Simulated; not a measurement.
# SnS2: band-structure calculation (part 2 of 2)

The same run, continued: SnS2 (C2/m, 3 atoms in the cell); DFT, HSE06, plane waves, PAW, no spin polarisation; cutoff 420 eV, 6×6×4 k-mesh, fixed occupations. The structure was built on a prototype by a generator. The geometry comes from this level: r2scan-rvv10 (a point of a series of strains). It belongs to a series of runs on one base structure; here: uniaxial_x strain +2.7%.

Geometry of the input (Å; fractional positions):
```
3.7581  0.0000  0.0000
-1.8791  3.1703  0.0000
0.0000  0.0000  5.9618
Sn 0.0000  0.0000  0.0000
S  0.3334  0.6668  0.2430
S  0.6666  0.3332  0.7570
```

File bands.tsv:
```
# k_distance	band_0	band_1	band_2	band_3	band_4	band_5	band_6	band_7	band_8	band_9	band_10	band_11	band_12	band_13	band_14	band_15	band_16
# fermi_ev = 5.336770
# lock_threshold_ev = 1e-6
# [0, 0, 0] at k_distance = 0.000000
# [0.5, 0, 0] at k_distance = 0.971749
# [0.3333333333, 0.3333333333, 0] at k_distance = 1.540201
# [0, 0, 0.5] at k_distance = 2.793289
# [0.5, 0, 0.5] at k_distance = 3.765038
# [0.3333333333, 0.3333333333, 0.5] at k_distance = 4.333490
# [0.0833333333, 0.0833333333, 0] at k_distance = 5.335857
# [0.5, 0, 0.3] at k_distance = 6.139984
# [0, -0.5, 0.25] at k_distance = 7.846152
# levels_relative_to = fermi_ev
# free_energy_ev = -7834.652774
# largest_residual_norms_ev = 5.667e-4 1.244e-4 1.266e-4 1.641e-4 1.636e-4 1.912e-4 2.227e-4 5.446e-4 9.643e-4 8.287e-4 6.719e-4 8.548e-4 8.480e-4 9.703e-4 1.047e-3 1.415e-3 9.785e-4
0.000000	-22.923936	-22.913319	-22.857300	-22.836016	-22.828038	-14.969553	-12.834653	-5.815326	-0.825579	-0.741947	-0.498190	-0.377624	0.000000	2.610774	4.386252	6.191843	6.515852
0.971749	-22.999926	-22.895116	-22.858895	-22.808691	-22.795859	-13.049852	-12.379932	-7.304545	-4.609656	-2.825594	-2.655415	-0.920913	-0.269613	2.507401	5.542287	7.090771	7.401750
1.540201	-22.951454	-22.946733	-22.832464	-22.817637	-22.811563	-12.459779	-12.458475	-7.627708	-3.805686	-3.775583	-3.356655	-1.347092	-1.284614	3.045386	8.165915	8.227124	8.742264
2.793289	-22.923960	-22.913341	-22.857138	-22.836029	-22.828058	-14.816238	-13.157023	-4.797847	-1.833287	-0.899029	-0.796747	-0.383235	-0.262243	3.690189	4.449427	5.954023	6.276073
3.765038	-23.000177	-22.895152	-22.858956	-22.808578	-22.795827	-12.960639	-12.444996	-7.458483	-5.023740	-2.564574	-1.895833	-0.715358	-0.568253	2.358896	5.754038	6.784153	7.468141
4.333490	-22.951609	-22.946892	-22.832469	-22.817656	-22.811430	-12.448799	-12.437877	-7.550964	-4.287165	-4.240059	-3.689350	-0.376181	-0.351407	3.976185	6.580575	6.632208	8.328456
5.335857	-22.931513	-22.912593	-22.850125	-22.839500	-22.824882	-14.727195	-12.675975	-5.782711	-2.209598	-1.878468	-0.650520	-0.529217	-0.029480	3.550392	5.320007	5.981473	6.888256
6.139984	-23.000088	-22.895140	-22.858933	-22.808614	-22.795839	-12.994201	-12.419699	-7.408481	-4.892122	-2.623292	-2.257570	-0.666257	-0.463165	2.313189	5.662667	7.290209	7.603944
7.846152	-22.998848	-22.898211	-22.866724	-22.804127	-22.789621	-12.943951	-12.293473	-7.362798	-4.820089	-2.870306	-2.354016	-0.701455	-0.585287	2.135023	5.370226	7.355984	7.520699
```

File rho_z.tsv:
```
# z_ang	rho[e/angstrom^3]
# format = dft-planar-average/11
# lattice	3.758130518	0.000000000	0.000000000
# lattice	-1.879065259	3.170306350	0.000000000
# lattice	0.000000000	0.000000000	5.961780290
# sites	3
# site	50	0.000000000	0.000000000	0.000000000
# site	16	0.000000000	2.114022951	1.448710261
# site	16	1.879065259	1.056283400	4.513070029
0.000000	1.131070e0
0.149045	1.044313e0
0.298089	8.374698e-1
0.447134	6.205420e-1
0.596178	4.721065e-1
0.745223	4.045600e-1
0.894267	3.874157e-1
1.043312	3.831376e-1
1.192356	3.703061e-1
1.341401	3.492874e-1
1.490445	3.306804e-1
1.639490	3.176885e-1
1.788534	3.002500e-1
1.937579	2.662994e-1
2.086623	2.155477e-1
2.235668	1.595262e-1
2.384712	1.108114e-1
2.533757	7.521261e-2
2.682801	5.232425e-2
2.831846	3.979728e-2
2.980890	3.583402e-2
3.129935	3.979728e-2
3.278979	5.232425e-2
3.428024	7.521261e-2
3.577068	1.108114e-1
3.726113	1.595262e-1
3.875157	2.155477e-1
4.024202	2.662994e-1
4.173246	3.002500e-1
4.322291	3.176885e-1
4.471335	3.306804e-1
4.620380	3.492874e-1
4.769424	3.703061e-1
4.918469	3.831376e-1
5.067513	3.874157e-1
5.216558	4.045600e-1
5.365602	4.721065e-1
5.514647	6.205420e-1
5.663691	8.374698e-1
5.812736	1.044313e0
```

File v_z.tsv:
```
# z_ang	v_es[eV]	v_tot[eV]
# format = dft-planar-average/11
# xc	hse06
# density_cutoff_ev	1680
# datasets	Sn=:simpson_from_first_knot:soft:fock:shift=0	S=:simpson_from_first_knot:soft:fock:shift=0
# lattice	3.758130518	0.000000000	0.000000000
# lattice	-1.879065259	3.170306350	0.000000000
# lattice	0.000000000	0.000000000	5.961780290
# sites	3
# site	50	0.000000000	0.000000000	0.000000000
# site	16	0.000000000	2.114022951	1.448710261
# site	16	1.879065259	1.056283400	4.513070029
0.000000	5.084057e0	-5.465096e0
0.149045	4.696427e0	-5.738507e0
0.298089	3.726765e0	-6.400516e0
0.447134	2.642706e0	-7.085856e0
0.596178	1.820864e0	-7.534117e0
0.745223	1.279922e0	-7.813131e0
0.894267	9.822624e-1	-7.992584e0
1.043312	9.291982e-1	-8.061604e0
1.192356	1.042168e0	-8.019335e0
1.341401	1.324766e0	-7.730899e0
1.490445	1.783998e0	-7.090955e0
1.639490	2.460492e0	-6.038347e0
1.788534	3.523781e0	-4.452086e0
1.937579	5.170666e0	-2.244181e0
2.086623	7.256717e0	4.000647e-1
2.235668	9.183163e0	2.910450e0
2.384712	1.048669e1	4.786584e0
2.533757	1.124850e1	6.091857e0
2.682801	1.169993e1	7.010147e0
2.831846	1.193485e1	7.543921e0
2.980890	1.200937e1	7.716516e0
3.129935	1.193485e1	7.543921e0
3.278979	1.169993e1	7.010147e0
3.428024	1.124850e1	6.091857e0
3.577068	1.048669e1	4.786584e0
3.726113	9.183163e0	2.910450e0
3.875157	7.256717e0	4.000647e-1
4.024202	5.170666e0	-2.244181e0
4.173246	3.523781e0	-4.452086e0
4.322291	2.460492e0	-6.038347e0
4.471335	1.783998e0	-7.090955e0
4.620380	1.324766e0	-7.730899e0
4.769424	1.042168e0	-8.019335e0
4.918469	9.291982e-1	-8.061604e0
5.067513	9.822624e-1	-7.992584e0
5.216558	1.279922e0	-7.813131e0
5.365602	1.820864e0	-7.534117e0
5.514647	2.642706e0	-7.085856e0
5.663691	3.726765e0	-6.400516e0
5.812736	4.696427e0	-5.738507e0
```

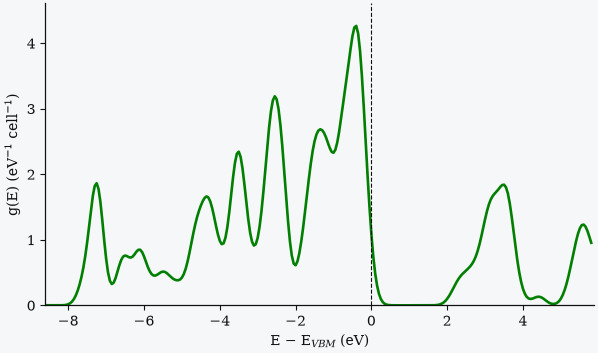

**Figure 1.** Density of states (the curve is built from the levels of the k mesh with Gaussians 0.4 eV wide, which also blur the band edges), with energies from the valence-band top. There is a gap of 2.14 eV on the k-point mesh. Small ripples come from the finite k-point mesh.

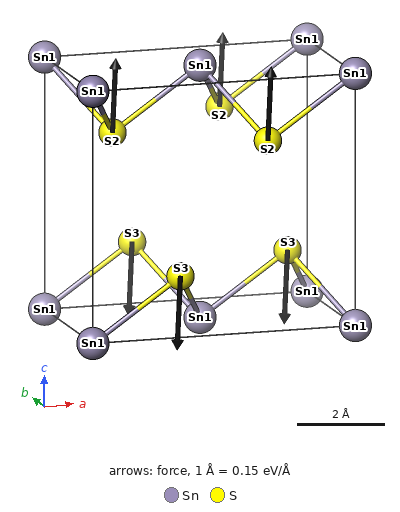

**Figure 2.** Forces on the atoms as black arrows (ball-and-stick view of the cell 2 times as large as that of the calculation, set on its symmetry axes, seen slightly off an axis; atoms are numbered from 1 in the order of the input). The largest act on S2, S3 (0.26 eV/Å). The geometry is not a stationary point of this energy.

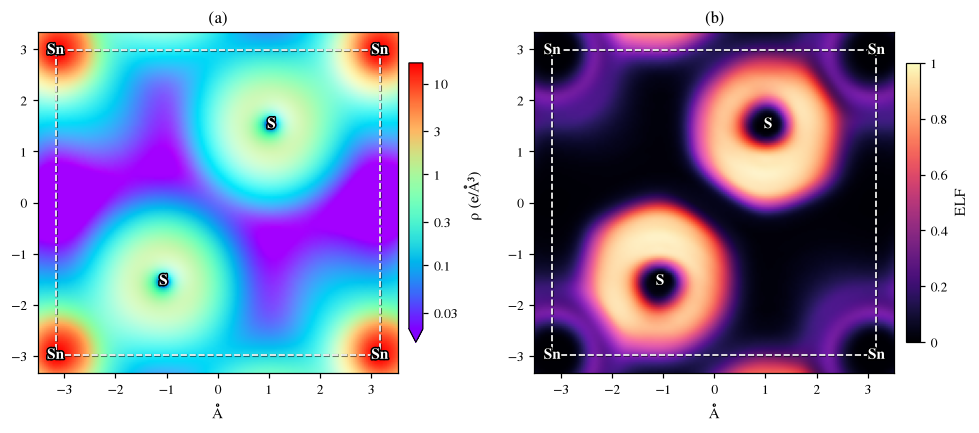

**Figure 3.** (a) valence charge density (pseudo); (b) electron localisation function on the (010) plane of the conventional cell. Atoms in the plane: Sn and S. Sn–S (2.56 Å): ρ at the midpoint is about 0.46 e/Å³; the ELF is about 0.60 at the midpoint. Away from the nuclei the density in this plane falls to 0.007 e/Å³ at its lowest. The fields are those of the smooth PAW valence density.

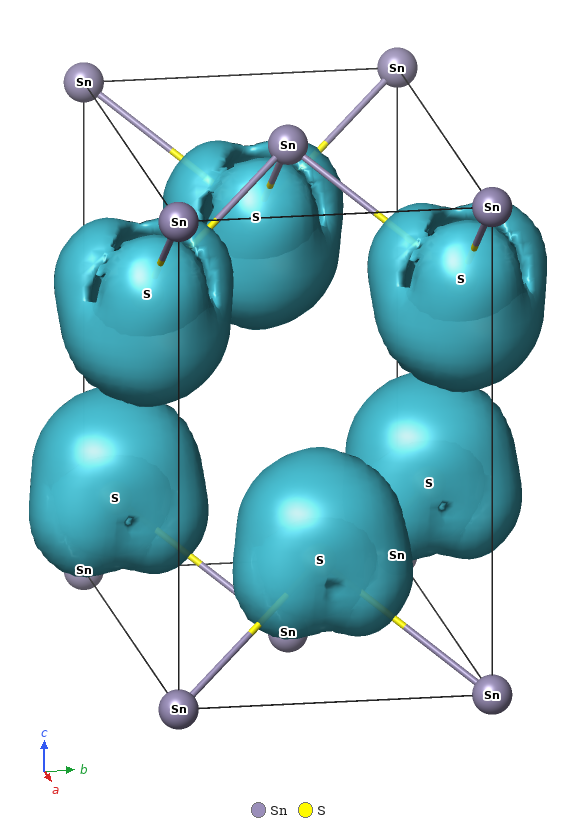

**Figure 4.** Isosurface of the electron localisation function at 0.8 (cyan), seen slightly off an axis. Only the valence region is drawn (cores and ρ < 0.01 e/Å³ removed). Sticks mark near contacts. The outline is the cell set on symmetry axes. Values along some short contacts: Sn–S (2.56 Å): the ELF is about 0.60 at the midpoint.

Results in brief:

- outcome: converged
- space group (tolerance 0.01 Å): C2/m (12)
- electrons treated: 26
- free energy: −7834.6528 eV
- Fermi energy: 5.337 eV
- gap on the k-point mesh: 2.14 eV
- pressure: −1.57 GPa
- largest force (length of the vector): 0.264 eV/Å
- hardware: 4 threads of an x86-64 CPU, shared host
- wall time: 35 s (CPU time 2.1 min)
- peak memory: 2.2 GiB

Notes:

Warnings of the run: the exchange loop's threshold is looser than advised for the stress; the SCF threshold is looser than advised for the printed stress.
